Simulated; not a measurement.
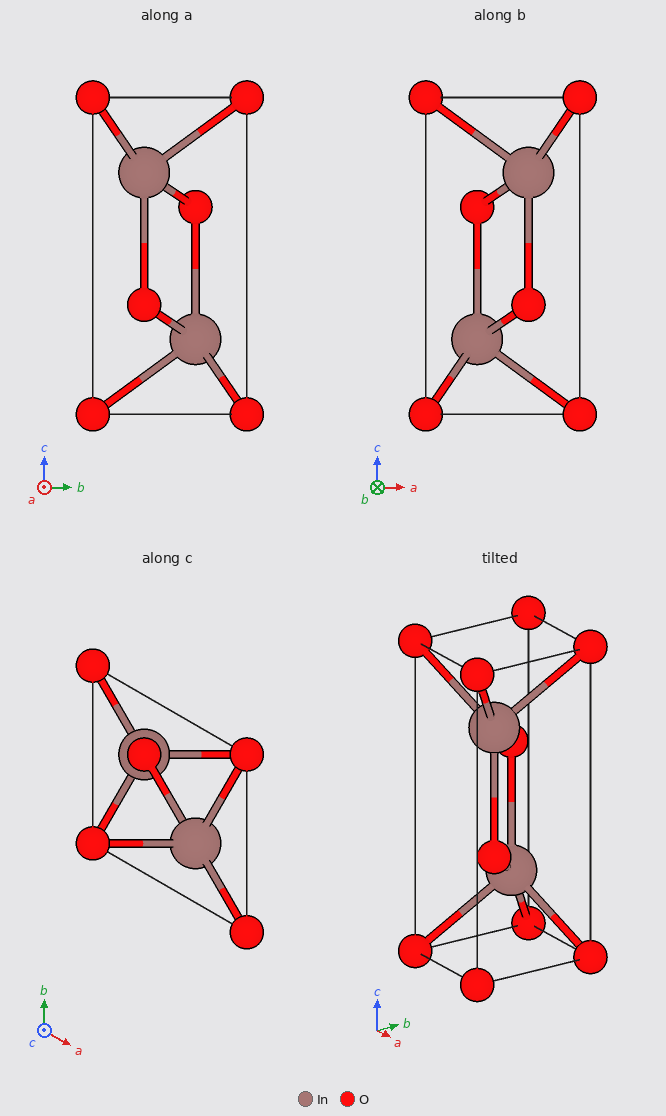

Ball-and-stick drawing of the structure, looking along the a axis, along the b axis, along the c axis and slightly off an axis. The wireframe shows the conventional unit cell.

Lattice parameters: a = 3.420 Å, b = 3.420 Å, c = 6.096 Å, α = 90.00°, β = 90.00°, γ = 120.00°.

**Set out the cell and atoms as a table of Wyckoff sites, with free fractional coordinates to two decimals.**

Space group P-3m1 (No. 164).
| atom | site | x | y | z |
| --- | --- | --- | --- | --- |
| In | 2d | 0.3333 | 0.6667 | 0.24 |
| O | 1a | 0.00 | 0.00 | 0.00 |
| O | 2d | 0.3333 | 0.6667 | 0.65 |

Its origin is a structure type filled with these elements by a generator (whether the compound takes this form wasn't checked). Earlier steps of the study may have refined or changed the cell and positions. It was the input of a calculation with the program.

Timing: the run behind this (5 atoms in its input) needed 2.7 min on one NVIDIA H100 GPU, with 2 threads of AMD EPYC 7R13 (Zen 3). The host was shared, and the program was a development build.
